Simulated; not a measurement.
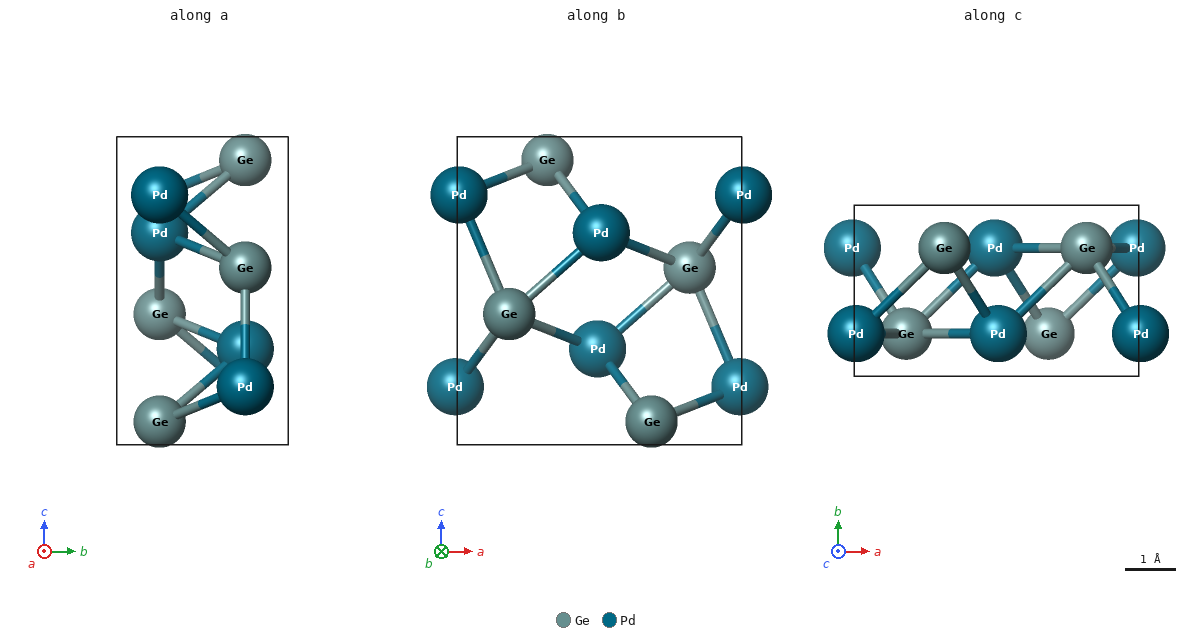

Drawn in the ball-and-stick manner and seen along the a axis, along the b axis and along the c axis. The outline marks the conventional unit cell.

The box has a = 5.782 Å, b = 3.481 Å, c = 6.259 Å, α = 90.00°, β = 90.00°, γ = 90.00°.

Bond cut-offs: Ge–Pd up to 3.15 Å (cut-off distances).

**Find the formula by counting the atoms in the cell.**

GePd. The cell holds 4 Ge, 4 Pd, counting shared atoms by their share.

**Name the space group.**

Pnma (No. 62), with Ge on 4c and Pd on 4c.

**How do the bonded atoms link up through the crystal?**

The bonds build a three-dimensional framework.

The initial geometry was a structure as deposited in the Crystallography Open Database. Earlier steps of the study may have refined or changed the cell and positions. It was run through an electronic-structure code as a DFT input.

Time and hardware: the run behind this (8 atoms in its input) needed 3.2 min of wall time on one thread of Intel Xeon Platinum 8488C (Sapphire Rapids), with a peak memory of 1.6 GiB. The host was shared with other jobs. The program was a development build.
